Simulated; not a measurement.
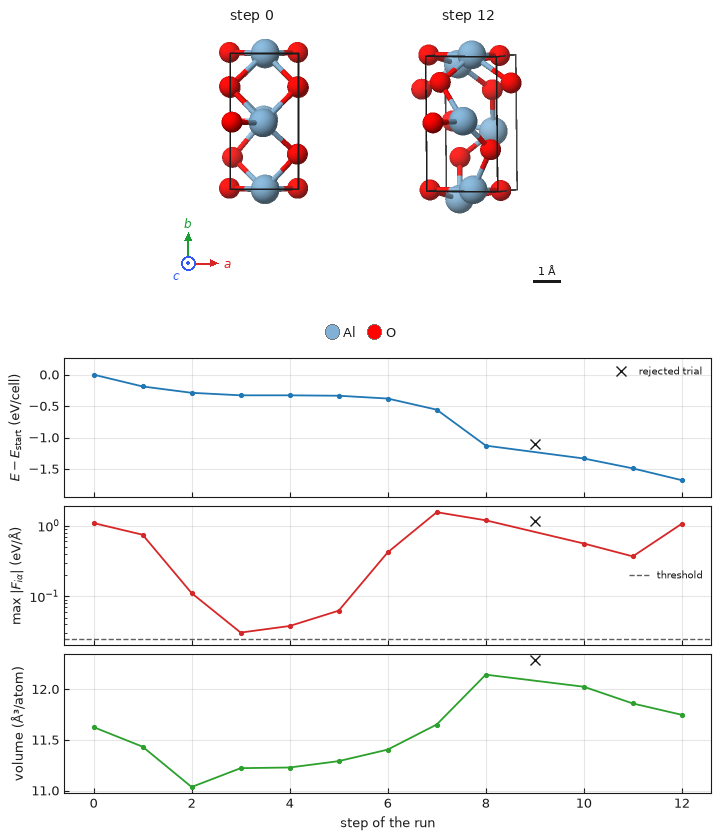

First and last geometry of a relaxation of solid Al$_{2}$O$_{3}$ (a generated structure, set up in P1) (coarse preliminary run), with the history of the run. A ball-and-stick model of the cell of the calculation, seen along the c axis.

These are results of DFT PBE, scalar-relativistic, plane waves, PAW, not measurements. Set-up: plane-wave cutoff 420 eV; k-point mesh 6 × 4 × 2; occupations gaussian; smearing width 0.1 eV; no spin polarisation; cell and atoms relaxed; force threshold 0.025 eV/Å; at most 60 steps.

> Read the history and describe the run.

The run was cut off at its time limit before the relaxation converged, so the last structure is only a point on the way. The energy falls by 1.679 eV per cell of the calculation in 11 accepted moves (12 points after the start). The largest force component goes from 1.1 to 1.1 eV/Å. Pressure: −4.45 GPa at the start and 1.44 GPa at the end. The line search rejected the trial step at point 9 of the run, counted from 0. The largest moves relative to the cell, 0.72 Å, are those of Al and O atoms. By element the largest moves are Al 0.72 Å, O 0.72 Å. The volume changes by +1.0 %, with a 2.551 → 2.659 Å (+4.2 %), b 5.085 → 5.053 Å (−0.6 %), c 8.967 → 8.879 Å (−1.0 %), α 88.7° → 89.6°, β 90.9° → 100.0°, γ 90.0° → 91.1°. Near-neighbour distances that change, for instance: Al–O 1.922 → 3.308 Å, Al–O 1.941 → 3.252 Å, Al–O 2.057 → 2.681 Å, Al–O 2.008 → 2.452 Å. Bond angles that change, for instance: Al–O–Al 178.3° → 128.0°, Al–O–Al 178.5° → 129.1°, Al–O–Al 97.6° → 134.9°. The space group stays P1 (No. 1).

Timing: the PBE cell relaxation behind this (10 atoms in its input) was stopped at its time limit after 2.2 min of wall time on one thread of Arm Neoverse V2, with a peak memory of 0.35 GiB. Command: `dft run input.yaml --threads 1 --pin off --max-ram 2048MiB --backend cpu --events-out ev --progress --plain --runs-dir out`. The host was shared with other jobs. The program was a development build.
